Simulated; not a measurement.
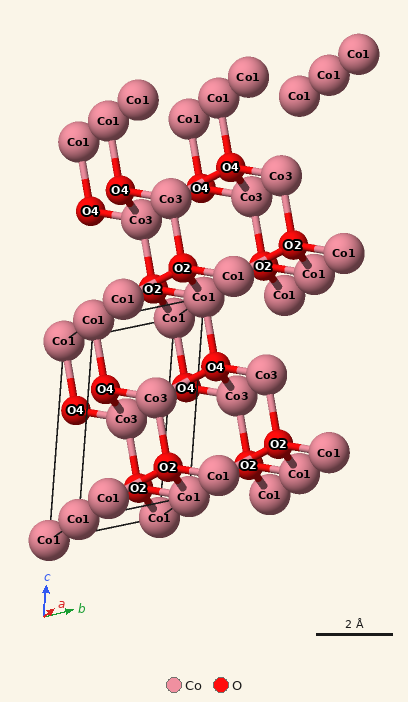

Fig. 1: The structure (ball-and-stick view of the reduced cell, repeated 2 × 2 × 2, seen at an oblique angle; atoms are numbered from 1 in the order of the input). An atom can appear more than once, as a periodic image. Near neighbours in the periodic cell (some may lie outside the picture): Co has 4 O at 1.88 Å; O has 4 Co at 1.88 Å.

**What a change does: single-point calculation on CoO**

System: CoO (F-43m, 4 atoms in the cell).
Method of run 1: DFT PBEsol+U, scalar-relativistic, plane waves, PAW, Ueff = 3 eV on Co d, spin-polarised.

The structure was built on a prototype by a generator; it need not be a known phase. Text and figures count atoms from 1; the logs count them from 0 in places.

### The input, run 1
```yaml
crystal:
  lattice:
    - [0.0, 2.174480496, 2.174480496]
    - [2.174480496, 0.0, 2.174480496]
    - [4.348960992, 4.348960992, 0.0]
  atoms:
    - { symbol: Co, position: [0.0, 1.0, 1.0], spin: 3.0 }
    - { symbol: O, position: [0.25, 0.25, 0.125] }
    - { symbol: Co, position: [0.0, 1.0, 0.5], spin: -3.0 }
    - { symbol: O, position: [0.25, 0.25, 0.625] }
basis:
  ecutwfc: 420
kpoints:
  mp_grid: { grid: [16, 16, 8] }
hamiltonian:
  xc: pbesol
  hubbard: { sites: [{ species: Co, l: d, u_eff: 3.0 }] }
scf:
  occupations: { method: gaussian, width: 0.05 }
output:
  forces: true
  stress: true
  eigenvalues: true
  populations: true
magnetization:
  spin_polarized: true
```

Launched with:
```bash
dft run input.yaml --threads 1 --pin off --max-ram 2560MiB --backend cpu --events-out ev --progress --plain --runs-dir out
```

Hardware: 1 thread of Intel Xeon @ 2.70GHz, 189 GiB of memory available, shared host.

### Output, shortened to warnings, some set-up lines, iterations and results (run 1)
```
Basis set: ecut = 420 eV, 821 PW (Γ), exchange–correlation on 48×48×90 points (8 copies of the dense FFT grid, shifted against one another)
Symmetry: 6 space group operations
k-points: 213 of 2048 (time reversal used)
Initial density: superposition of atomic densities (chi_scale 0.1, normalization cell, long waves kept (reshape's long-wave potential 0.00 eV rms))
[...]
SCF iter   1: F=—  HF=-11304.011595 eV  |F-HF|=—  |Δ(HF+E_count)|=         —  Δρ=1.77e-1 (↑1.77e-1 ↓1.77e-1)  dr2=2.75e1  dr2_m=3.63e0  M=-0.000 μB ∫|m|=3.867 μB  β_m=0.30  …
SCF iter   2: F=—  HF=-11301.217263 eV  |F-HF|=—  |Δ(HF+E_count)|=    2.79e0  Δρ=4.36e-2 (↑4.36e-2 ↓4.36e-2)  dr2=9.97e-1  dr2_m=2.43e-1  M=0.000 μB ∫|m|=5.094 μB  β_m=0.30  …
SCF iter   3: F=—  HF=-11301.646647 eV  |F-HF|=—  |Δ(HF+E_count)|=   4.29e-1  Δρ=3.60e-2 (↑3.60e-2 ↓3.60e-2)  dr2=6.92e-1  dr2_m=1.80e-1  M=-0.000 μB ∫|m|=5.114 μB  β_m=0.30  …
SCF iter   4: F=—  HF=-11302.072210 eV  |F-HF|=—  |Δ(HF+E_count)|=   4.26e-1  Δρ=2.27e-2 (↑2.27e-2 ↓2.26e-2)  dr2=1.11e-1  dr2_m=1.20e-1  M=0.000 μB ∫|m|=5.145 μB  β_m=1.00  …
SCF iter   5: F=—  HF=-11302.369341 eV  |F-HF|=—  |Δ(HF+E_count)|=   2.97e-1  Δρ=9.65e-3 (↑9.64e-3 ↓9.65e-3)  dr2=7.07e-2  dr2_m=7.04e-3  M=0.000 μB ∫|m|=5.223 μB  β_m=1.00  …
[... 8 lines ...]
SCF iter  14: F=—  HF=-11302.903983 eV  |F-HF|=—  |Δ(HF+E_count)|=   8.76e-7  Δρ=1.65e-5 (↑1.55e-5 ↓1.65e-5)  dr2=2.68e-7  dr2_m=2.15e-8  M=0.000 μB ∫|m|=5.322 μB  β_m=0.91  …
SCF iter  15: F=—  HF=-11302.903983 eV  |F-HF|=—  |Δ(HF+E_count)|=   1.42e-7  Δρ=1.88e-5 (↑1.73e-5 ↓1.88e-5)  dr2=2.87e-7  dr2_m=3.98e-9  M=0.000 μB ∫|m|=5.322 μB  β_m=0.91  …
SCF iter  16: F=-11302.903983 eV  HF=-11302.903983 eV  |F-HF|=2.50e-8  |Δ(HF+E_count)|=   4.33e-8  Δρ=7.11e-6 (↑7.11e-6 ↓6.24e-6)  dr2=3.96e-8  dr2_m=8.97e-10  M=0.000 μB …
SCF iter  17: F=-11302.903983 eV  HF=-11302.903983 eV  |F-HF|=3.58e-9  |Δ(HF+E_count)|=   2.11e-9  Δρ=2.04e-6 (↑1.94e-6 ↓2.04e-6)  dr2=4.75e-9  dr2_m=4.43e-11  M=0.000 μB …
SCF 1 converged in 17 iterations: F = -11302.903983 eV  dr2 = 4.75e-9
SCF converged after 17 iterations
an eigenvalue changed by more than its tolerance at an iteration that met the thresholds in force, so the SCF went on 1 time: the last check found none over its tolerance
Magnetization: 0.0000 μB (23.0000 up, 23.0000 down)
Absolute magnetization: 5.3186 μB (∫|ρ↑−ρ↓|, with the PAW one-centre terms)
Spin contamination: 2.7727 ħ² per cell (⟨S²⟩ above its minimum at these occupations)
Per-site moments (μB) at R_I (Å): [(2.2240954220007243, 0.7768015816975368), (0.12042261605898703, 0.776801581697537), (-2.2240949937240293, 0.776801581697537), (-0.12042377266202323, 0.7768015816975368)]
Free energy (F): -11302.903983 eV
Harris-Foulkes:  -11302.903983 eV  (|F-HF|=3.58e-9)
Internal energy: -11302.903983 eV  (E = F + TS)
E sigma→0 (E₀):  -11302.903983 eV
Fermi energy:    12.938142 eV
--- Per-component energies (eV) ---
  E_band       = -681.846197
  E_kinetic    = 1246.300185
  E_local      = -7450.656972  (includes V_loc(G=0)·N_el)
  E_nonlocal   = 1031.362680
  E_hartree    = 3077.103493
  E_xc         = -455.560823
  E_vxc        = -588.595209  (∫ρ·V_xc dr)
  E_hubbard    = 1.657400  (on-site DFT+U / exact-exchange correction)
  E_vhub       = -18.869340  (the Hubbard potential's part of the band-sum identity)
  E_paw        = -3278.154195  (= ΣΔE_a)
  E_vpaw       = -1055.605502  (= ΣTr[D̂ρ^β])
  E_aug_tail   = 0.004729  (compensation charges beyond the density's cutoff)
  E_ewald      = -5475.407895
  E_core_change = 0.447414  (= ΣΔE_core)
  E_smearing   = -0.000000  (= −TS)
  E_closure    = 0.000000  (closes the sum)
  Σ components = -11302.903983   (vs F -11302.903983, Δ=0.00e0)
--- Forces (eV/Å), atoms counted from 1 ---
  atom   1  Co    -0.30584231    -0.30584231     0.30584231
  atom   2  O      0.30584092     0.30584092    -0.30584092
  atom   3  Co    -0.30584875    -0.30584875     0.30584875
  atom   4  O      0.30584380     0.30584380    -0.30584380
  max |Σ_I F_I| component: 6.34e-6 eV/Å
--- Stress (GPa, compression-positive) ---
       21.735961      -3.258591       3.258591
       -3.258591      21.735961       3.258591
        3.258591       3.258591      21.735961
  P = ⅓ Tr σ = 21.7360 GPa (217.360 kbar)
Occupation matrices written to [file]
--- Löwdin populations: 4 sites ---
  site symbol       q [e]    m [muB]
     0     Co     15.9072     2.4220
     1      O      6.9400     0.1933
     2     Co     15.9072    -2.4220
     3      O      6.9400    -0.1933
  spilling = 0.006639 (of n_electrons = 46.000000)
```

Run 2 used a changed input.

### The two runs side by side

| quantity | run 1 | run 2 |
| --- | --- | --- |
| outcome | converged | converged |
| free energy per atom (eV) | −2825.7260 | −2825.4843 |
| gap on the mesh (eV) | 0.70 | 1.12 |
| net moment of the cell (μB) | 0.00 | 0.00 |
| absolute moment of the cell (μB) | 5.32 | 5.51 |
| pressure (GPa) | 21.74 | 28.22 |
| largest force (eV/Å) | 0.530 | 0.401 |
| SCF iterations | 17 | – |
| irreducible k-points | 213 | 213 |
| plane waves at Γ | 821 | 821 |
| wall time (shared host) | 2.1 min | 2.8 min |

Which change of the input explains these differences?

The change (lines with − go, lines with + come):
```diff
-  hubbard: { sites: [{ species: Co, l: d, u_eff: 3.0 }] }
+  hubbard: { sites: [{ species: Co, l: d, u_eff: 5.0 }] }
```

The total energies belong to different models, so their difference says nothing on which is more stable or more accurate. The gap on the mesh goes from 0.70 to 1.12 eV. The pressure goes from 21.74 to 28.22 GPa. The largest force goes from 0.530 to 0.401 eV/Å. U penalises partly filled orbitals: filled states of the shell move down and empty ones up, so the larger U gives the wider gap.

### Output, shortened to warnings, some set-up lines, iterations and results (run 2)
```
Basis set: ecut = 420 eV, 821 PW (Γ), exchange–correlation on 48×48×90 points (8 copies of the dense FFT grid, shifted against one another)
Symmetry: 6 space group operations
k-points: 213 of 2048 (time reversal used)
Initial density: superposition of atomic densities (chi_scale 0.1, normalization cell, long waves kept (reshape's long-wave potential 0.00 eV rms))
[...]
SCF iter   1: F=—  HF=-11300.937627 eV  |F-HF|=—  |Δ(HF+E_count)|=         —  Δρ=1.59e-1 (↑1.59e-1 ↓1.59e-1)  dr2=2.37e1  dr2_m=2.41e0  M=0.000 μB ∫|m|=4.289 μB  β_m=0.30  …
SCF iter   2: F=—  HF=-11298.779830 eV  |F-HF|=—  |Δ(HF+E_count)|=    2.16e0  Δρ=4.43e-2 (↑4.43e-2 ↓4.43e-2)  dr2=1.12e0  dr2_m=2.80e-1  M=0.000 μB ∫|m|=5.239 μB  β_m=0.30  …
SCF iter   3: F=—  HF=-11299.589215 eV  |F-HF|=—  |Δ(HF+E_count)|=   8.09e-1  Δρ=3.61e-2 (↑3.61e-2 ↓3.61e-2)  dr2=4.20e-1  dr2_m=2.11e-1  M=0.000 μB ∫|m|=5.270 μB  β_m=1.00  …
SCF iter   4: F=—  HF=-11300.486513 eV  |F-HF|=—  |Δ(HF+E_count)|=   8.97e-1  Δρ=1.31e-2 (↑1.31e-2 ↓1.31e-2)  dr2=5.27e-2  dr2_m=1.09e-2  M=0.000 μB ∫|m|=5.360 μB  β_m=1.00  …
SCF iter   5: F=—  HF=-11301.116889 eV  |F-HF|=—  |Δ(HF+E_count)|=   6.30e-1  Δρ=8.27e-3 (↑8.27e-3 ↓8.27e-3)  dr2=4.78e-2  dr2_m=5.38e-3  M=0.000 μB ∫|m|=5.418 μB  β_m=1.00  …
[... 13 lines ...]
SCF iter  19: F=-11301.937074 eV  HF=-11301.937074 eV  |F-HF|=2.04e-9  |Δ(HF+E_count)|=   1.60e-8  Δρ=1.73e-6 (↑1.73e-6 ↓1.29e-6)  dr2=2.40e-9  dr2_m=3.20e-10  M=0.000 μB …
SCF 1 converged in 19 iterations: F = -11301.937074 eV  dr2 = 2.40e-9
SCF iter   1: F=—  HF=-11301.937074 eV  |F-HF|=—  |Δ(HF+E_count)|=         —  Δρ=1.73e-6 (↑1.73e-6 ↓1.29e-6)  dr2=2.40e-9  dr2_m=3.18e-10  M=0.000 μB ∫|m|=5.512 μB  …
SCF iter   2: F=-11301.937074 eV  HF=-11301.937074 eV  |F-HF|=1.04e-8  |Δ(HF+E_count)|=   2.64e-9  Δρ=2.98e-6 (↑2.63e-6 ↓2.98e-6)  dr2=1.09e-8  dr2_m=6.02e-11  M=0.000 μB …
SCF 2 converged in 2 iterations: F = -11301.937074 eV  dr2 = 1.09e-8
SCF converged after 19 iterations
an eigenvalue changed by more than its tolerance at an iteration that met the thresholds in force, so the SCF went on 1 time: the last check found none over its tolerance
Magnetization: 0.0000 μB (23.0000 up, 23.0000 down)
Absolute magnetization: 5.5085 μB (∫|ρ↑−ρ↓|, with the PAW one-centre terms)
Spin contamination: 2.8826 ħ² per cell (⟨S²⟩ above its minimum at these occupations)
Per-site moments (μB) at R_I (Å): [(2.3245278142042385, 0.7768015816975368), (0.09648310043603915, 0.776801581697537), (-2.32452848962694, 0.776801581697537), (-0.09648302587290497, 0.7768015816975368)]
Free energy (F): -11301.937074 eV
Harris-Foulkes:  -11301.937074 eV  (|F-HF|=2.04e-9)
Internal energy: -11301.937074 eV  (E = F + TS)
E sigma→0 (E₀):  -11301.937074 eV
Fermi energy:    12.775039 eV
--- Per-component energies (eV) ---
  E_band       = -695.330183
  E_kinetic    = 1246.309091
  E_local      = -7449.889377  (includes V_loc(G=0)·N_el)
  E_nonlocal   = 1032.193312
  E_hartree    = 3076.228918
  E_xc         = -455.686833
  E_vxc        = -588.746894  (∫ρ·V_xc dr)
  E_hubbard    = 2.133051  (on-site DFT+U / exact-exchange correction)
  E_vhub       = -32.389134  (the Hubbard potential's part of the band-sum identity)
  E_paw        = -3278.269510  (= ΣΔE_a)
  E_vpaw       = -1055.268915  (= ΣTr[D̂ρ^β])
  E_aug_tail   = 0.004753  (compensation charges beyond the density's cutoff)
  E_ewald      = -5475.407895
  E_core_change = 0.447414  (= ΣΔE_core)
  E_smearing   = -0.000000  (= −TS)
  E_closure    = -0.000000  (closes the sum)
  Σ components = -11301.937074   (vs F -11301.937074, Δ=0.00e0)
--- Forces (eV/Å), atoms counted from 1 ---
  atom   1  Co    -0.23138816    -0.23138816     0.23138816
  atom   2  O      0.23136365     0.23136365    -0.23136365
  atom   3  Co    -0.23134305    -0.23134305     0.23134305
  atom   4  O      0.23137009     0.23137009    -0.23137009
  max |Σ_I F_I| component: 2.53e-6 eV/Å
--- Stress (GPa, compression-positive) ---
       28.215358      -2.497558       2.497558
       -2.497558      28.215358       2.497558
        2.497558       2.497558      28.215358
  P = ⅓ Tr σ = 28.2154 GPa (282.154 kbar)
Occupation matrices written to [file]
--- Löwdin populations: 4 sites ---
  site symbol       q [e]    m [muB]
     0     Co     15.8508     2.5470
     1      O      6.9990     0.1617
     2     Co     15.8508    -2.5470
     3      O      6.9989    -0.1617
  spilling = 0.006534 (of n_electrons = 46.000000)
```

For both runs: The electronic state found may not be the lowest one. For run 1: The cell is under a pressure of 22 GPa at this level, so it is not at its volume of zero pressure. For run 2: Warnings: the search outside the symmetry group is no proof of a minimum. The cell is under a pressure of 28 GPa at this level, so it is not at its volume of zero pressure.
